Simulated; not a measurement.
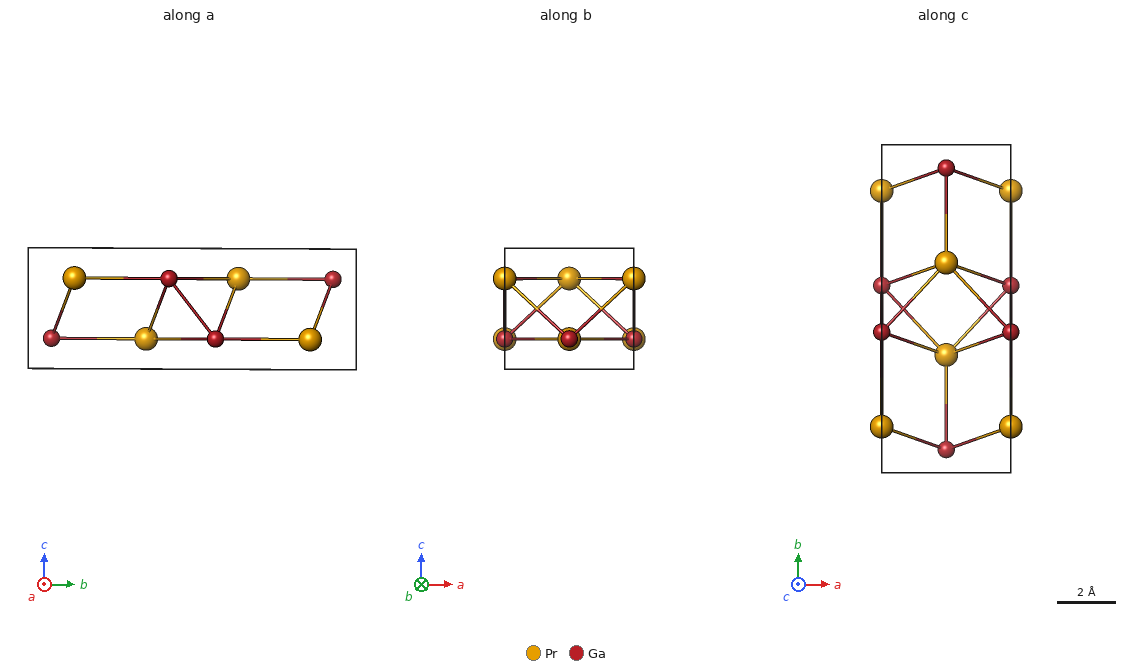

Structure drawing (ball-and-stick), viewed along the a axis, along the b axis and along the c axis. Lines trace the edges of the drawn cell (a repeat of the simulation cell).

Lattice parameters: a = 4.4888 Å, b = 11.3986 Å, c = 4.1972 Å, α = 90.264°, β = 90.000°, γ = 90.000°.

**Set out the cell and atoms as a CIF in P1 with every atom of the cell, with free fractional coordinates to two decimals.**

```cif
data_structure
_symmetry_space_group_name_H-M 'P 1'
_symmetry_Int_Tables_number 1
_cell_length_a 4.4888
_cell_length_b 11.3986
_cell_length_c 4.1972
_cell_angle_alpha 90.264
_cell_angle_beta 90.000
_cell_angle_gamma 90.000
_cell_volume 214.75
loop_
_atom_site_label
_atom_site_type_symbol
_atom_site_fract_x
_atom_site_fract_y
_atom_site_fract_z
_atom_site_occupancy
Pr1 Pr 0.00 0.86 0.25 1
Ga1 Ga 0.00 0.57 0.25 1
Pr2 Pr 0.00 0.14 0.75 1
Ga2 Ga 0.00 0.43 0.75 1
Pr3 Pr 0.50 0.64 0.75 1
Ga3 Ga 0.50 0.93 0.75 1
Pr4 Pr 0.50 0.36 0.25 1
Ga4 Ga 0.50 0.07 0.25 1
```

The structure was taken from a structure type known for this compound. The geometry comes from a coarse first relaxation with the program, DFT PBE+U, scalar-relativistic, plane waves, PAW.

The PBE+U fixed-volume relaxation behind this (4 atoms in its input) took 7 min (wall time) on 2 threads (processor not recorded). The program was a development build.
